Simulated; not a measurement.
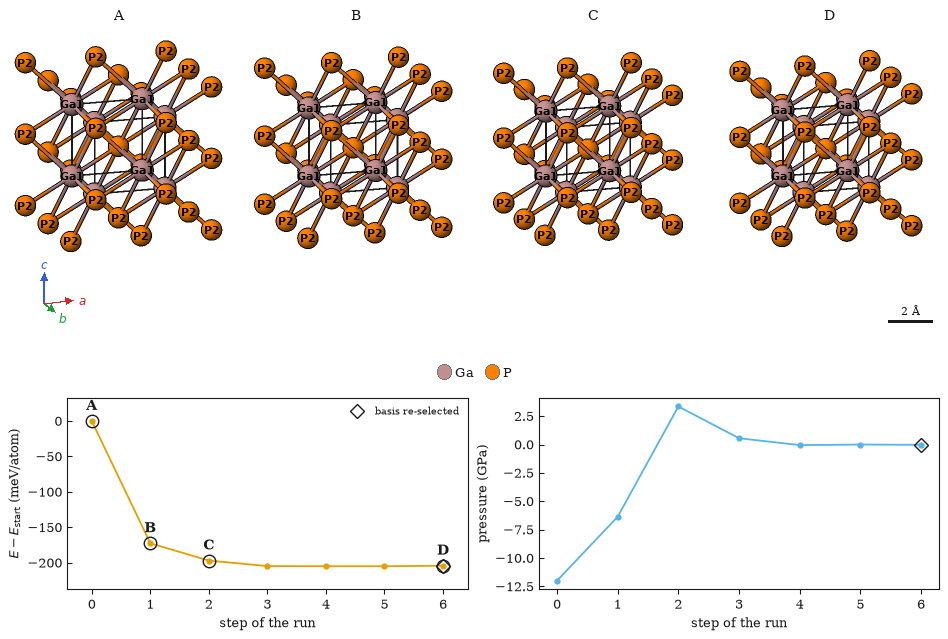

Frames of a relaxation of a crystal of GaP (built on the CsCl-221 type type), marked on the history of the run. The picture is a ball-and-stick view of the cell of the calculation, seen from a free direction.

These are results of DFT, PBEsol, plane waves, PAW, not measurements.

Input file:
```yaml
crystal:
  lattice:
    - [3.43430854, 0.0, 0.0]
    - [0.0, 3.43430854, 0.0]
    - [0.0, 0.0, 3.43430854]
  atoms:
    - { symbol: Ga, position: [0.0, 0.0, 0.0] }
    - { symbol: P, position: [0.5, 0.5, 0.5] }
kpoints:
  mp_grid: { grid: [6, 6, 6] }
hamiltonian:
  xc: pbesol
scf:
  occupations: { method: fermi_dirac, width: 0.03 }
relax:
  f_tol: 0.01
  cell: {}
  max_steps: 120
```

Command:
```bash
dft run input.yaml --threads 2 --pin off --max-ram 29491MiB --backend cpu --events-out ev --progress --plain --runs-dir out
```

### What happens along the run?

No atom moves by more than 0.005 Å relative to the cell. The drawn cell changes as follows: a = b = c 3.434 → 3.169 Å (−7.7 %); the volume changes by −21.4 %. Near-neighbour distances that change, for instance: Ga1–P2 2.974 → 2.744 Å. The space group stays Pm-3m (No. 221). After 5 accepted moves (6 points after the start) the energy has fallen by 204 meV per atom. All forces vanish by symmetry, so only the cell relaxes. The pressure goes from −12.00 to −0.02 GPa. The SCF was repeated once at an unchanged geometry on a basis and grid sized afresh for the cell, which shifted the energy by 0.7 meV per atom at most. Energy changes below include the shifts from bases selected anew. From step 0 to 1: volume −13.9 %, energy −173 meV per atom. From step 1 to 2: volume −13.5 %, energy −24.4 meV per atom. From step 2 to 6: volume +5.5 %, energy −7.2 meV per atom.

```
step  E − E(0), meV/atom  pressure, GPa  volume, Å³/atom                      note
   0                0.00         -12.00           20.253                          
   1             -172.50          -6.36           17.433                          
   2             -196.91           3.35           15.077                          
   3             -204.68           0.56           15.776                          
   4             -204.88          -0.05           15.923                          
   5             -204.89           0.00           15.912                          
   6             -204.15          -0.02           15.912  same geometry, new basis
```

The PBEsol relaxation behind this (2 atoms in its input) took 2.5 s on 2 threads of AMD EPYC 7R13 (Zen 3), with a peak memory of 0.44 GiB. The host was shared, and the program was a development build.
